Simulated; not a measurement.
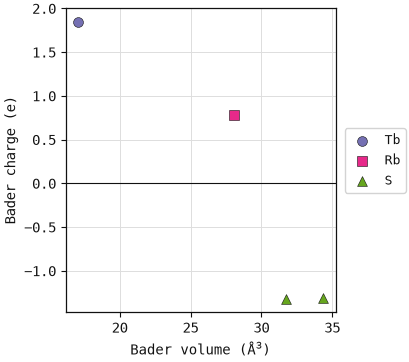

Describe the figure.

Bader charges of the atoms (positive: electrons lost), against the volumes of their basins. System: RbTbS2, space group P1 (No. 1), 4 atoms in the cell, a cell with substituted atoms. Computed with an electronic-structure code: DFT with PBE, PAW plane waves, Ueff = 7.09 eV on Tb f, no spin polarisation, 5×3×5 k mesh, Fermi-Dirac smearing of 0.012 eV.

The Bader charges are Tb +1.84 e, Rb +0.78 e and S −1.31 e. Summed over the cell, Tb gives up most (1.8 e) and S takes most (2.6 e). S has the largest basins, 33.1 Å³ on average, and Tb the smallest, 17.1 Å³.

The open f shell carries no moment in this run, so this isn't likely the ground state. This magnetic state lies 1635 meV an atom above the lowest one found. The structure was built from a prototype or by substitution, so it need not be a known phase. The atoms aren't at rest in this cell (largest force 1.5 eV/Å), so the relaxed material can differ. Spin-orbit coupling is left out, which matters for Tb.

Timing: the run behind this (4 atoms in its input) took 14 min (wall time) on one thread of Intel Xeon Platinum 8488C (Sapphire Rapids), with a peak memory of 0.62 GiB. The host was shared, and the program was a development build.
